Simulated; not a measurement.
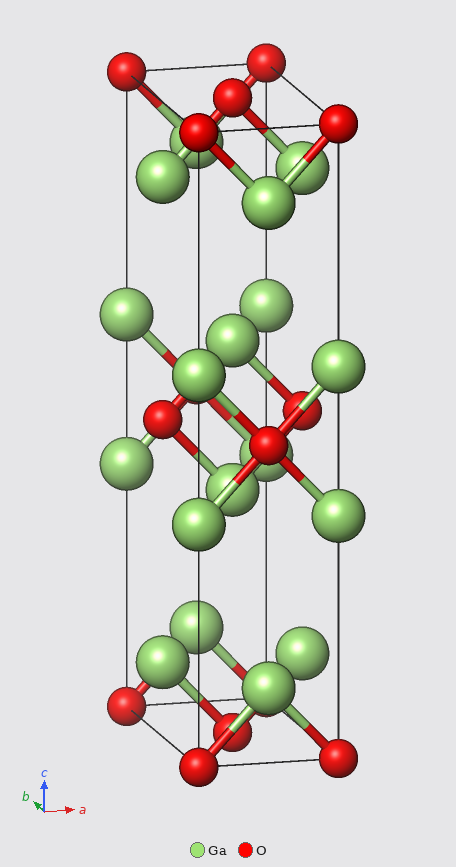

The image is a ball-and-stick drawing of a crystal, viewed slightly off an axis. The lines enclose the conventional unit cell; boundary atoms appear with their images. Cell: a = 2.88 Å, b = 5.44 Å, c = 12.96 Å, α = 90.00°, β = 90.00°, γ = 90.00°.

It derives from a structure type filled with these elements by a generator (whether the compound takes this form wasn't checked). Earlier steps of the study may have refined or changed the cell and positions. It was run through an electronic-structure code as a DFT input.

Explain the picture.

Answer. It has the composition Ga2O. The structure has Fmmm (No. 69) symmetry and a face-centred orthorhombic lattice. There are 12 atoms in the cell: 8 Ga, 4 O. Around each Ga lie two O in a bent arrangement at about 2.1 Å. The coordination shell of O holds four Ga in a square planar arrangement at about 2.1 Å. The bonds build Ga2O chains along [100].

Calculation details: DFT PBE, scalar-relativistic, plane waves, PAW; E_cut = 420 eV, k-points about 0.14 Å⁻¹ apart, Gaussian smearing of 0.1 eV, no spin polarisation.

Predict the gap.

Answer. No gap: in this calculation bands cross the Fermi level.

What does a Bader analysis give?

Answer. Ga +0.63 e; O -1.25 e.

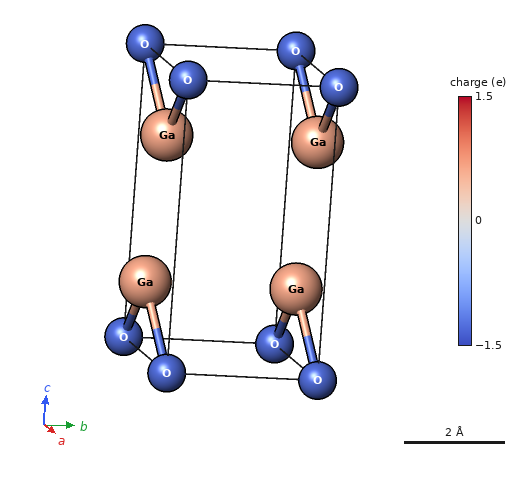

The atoms coloured by those charges. The run's cell of 3 atoms is drawn in a reduced setting, so axes and origin can differ from the first picture.

Is this the optimised geometry for these settings?

Answer. Yes. All forces vanish to within 0.01 eV/Å. The pressure is 0.0 GPa, close to zero.

Timing: the PBE single point behind this (3 atoms in its input) took 46 s on one thread of AMD EPYC 9R45 (Zen 5), with a peak memory of 1.4 GiB. The command was `dft run input.yaml --threads 1 --pin off --max-ram 2560MiB --backend cpu --events-out ev --progress --plain --runs-dir out`. The host was shared, so the time is rough. The program was a development build.
